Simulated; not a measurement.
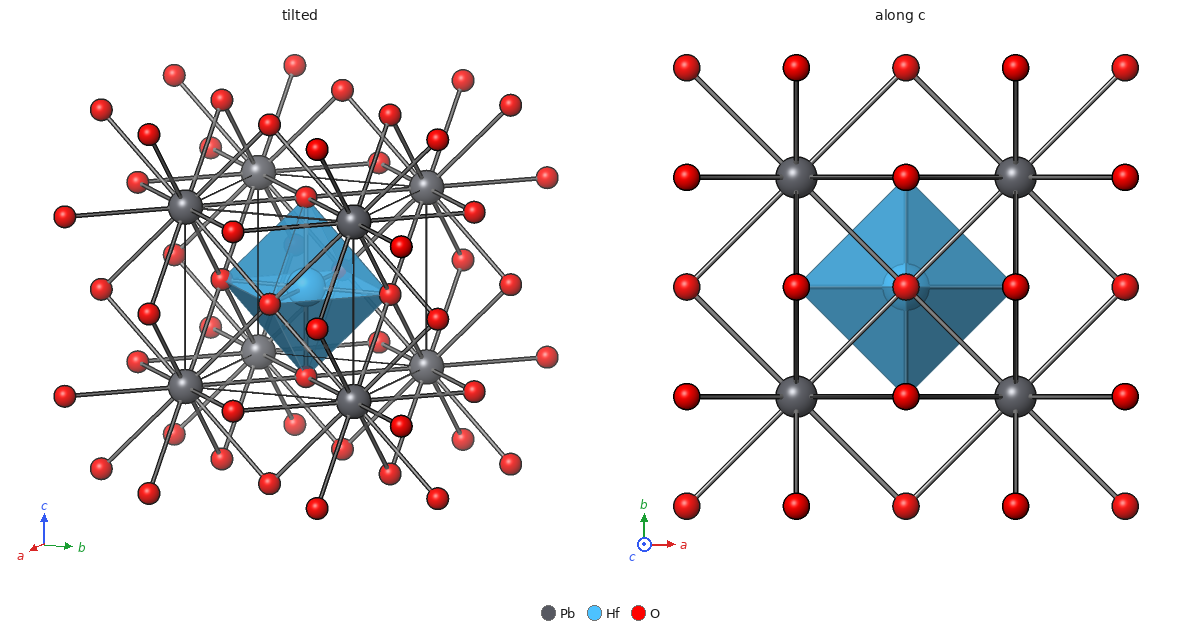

Polyhedral drawing of the structure, looking slightly off an axis and along the c axis. The box is the conventional unit cell; atoms on or close to its faces, edges and corners are drawn wherever they repeat. A few atoms beyond the faces are included.

HfPbO3, cubic perovskite, space group Pm-3m (No. 221), a = 4.008 Å, b = 4.008 Å, c = 4.008 Å, α = 90.00°, β = 90.00°, γ = 90.00°. Its origin is a structure type filled with these elements by a generator (whether the compound takes this form wasn't checked). The cell was then strained or its atoms displaced on purpose. The program was used for an electronic-structure calculation on it.

This one geometry was computed with an electronic-structure code (DFT, plane waves, PAW) at three levels of theory: HSE06, PBE and r2SCAN. It was relaxed with r2SCAN and then strained.

Which level gives the highest pressure at this volume, and what does that say about its equilibrium volume?

Highest: PBE (24.2 GPa), which points to the largest equilibrium volume. Lowest, with the smallest volume: HSE06 (19.9 GPa) and r2SCAN (19.9 GPa). Levels within 0.5 GPa of each other can't be told apart.

How does the band gap change with the level of theory?

PBE: a gap of 2.48 eV, direct; r2SCAN: a gap of 2.94 eV, direct; HSE06: a gap of 3.49 eV, direct.

Collect the results in a table.

| level | cutoff (eV) | k-mesh of the run's cell | gap (eV) | pressure (GPa) |
| --- | --- | --- | --- | --- |
| HSE06 | 420 | 4×4×4 | 3.49 | 19.9 |
| PBE | 420 | 6×6×6 | 2.48 | 24.2 |
| r2SCAN | 500 | 6×6×6 | 2.94 | 19.9 |

Gaps are taken on the k-mesh, the band path or extra points of each run.

Wall-clock times with 5 atoms in the input: PBE single point, 3.4 s; r2SCAN single point, 6 s; HSE06 single point, 1.9 min. They ran on 4 threads of Intel Xeon at 2.5 GHz (Skylake/Cascade Lake). Launch command: `dft run input.yaml --threads 4 --pin off --max-ram 4608MiB --backend cpu --events-out ev --progress --plain --runs-dir out`. The times give a sense of scale, and aren't a controlled comparison. The hosts were shared, and the program was a development build.
